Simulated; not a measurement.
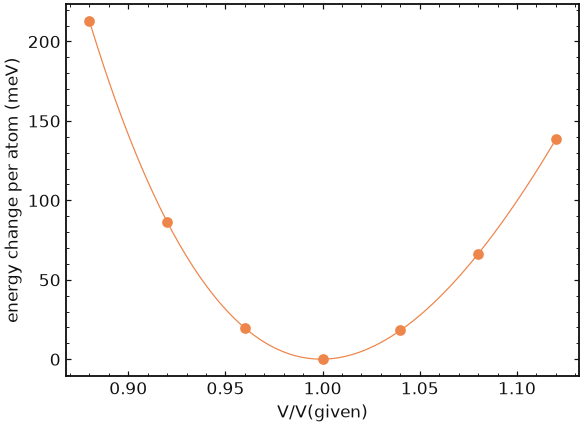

The picture above shows the energy change per atom against V/V(given) for Ru, space group Pm-3m (No. 221).

Starting cell:
```yaml
crystal:
  lattice:
    - [2.48099, 0.00000, 0.00000]
    - [0.00000, 2.48099, 0.00000]
    - [0.00000, 0.00000, 2.48099]
  atoms:
    - { symbol: Ru, position: [0.00000, 0.00000, 0.00000] }
```

How it was computed, with an electronic-structure code: plane-wave DFT, scalar-relativistic PAW made under PBE with cores redone for the functional, no dispersion; the given relaxed cell is scaled uniformly, energy at zero smearing counts from the unscaled cell, pressure at the given Fermi-Dirac smearing is positive in compression. Level: PBEsol, no spin polarisation.

- wave cutoff: 420 eV
- smearing width: 0.1 eV
- k mesh: 14×14×14

V(given) is 15.27 Å³/atom.

This calculation gives: equilibrium volume 15.26 Å³/atom and bulk modulus 247 GPa.

Now the level changes from PBEsol to LDA, each curve being scaled from that level's own relaxed cell. How do these quantities change?

The equilibrium volume falls from 15.26 to 14.95 Å³/atom (−2.0 %) and the bulk modulus rises from 247 to 263 GPa (+6.5 %).

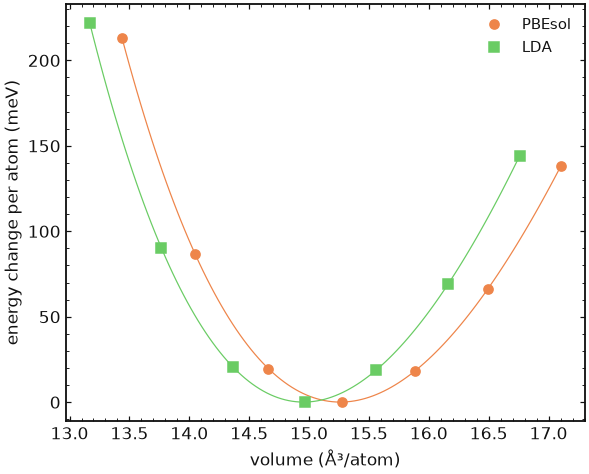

The two results together.

V0 and the bulk modulus come from third-order Birch–Murnaghan fits.

Time and hardware: 14 timed runs behind this took 0.74 to 1.3 s of wall time each (median 0.97 s), on 2 threads of Arm Neoverse V1 or Arm Neoverse V2. The hosts were shared with other jobs. The program was a development build.
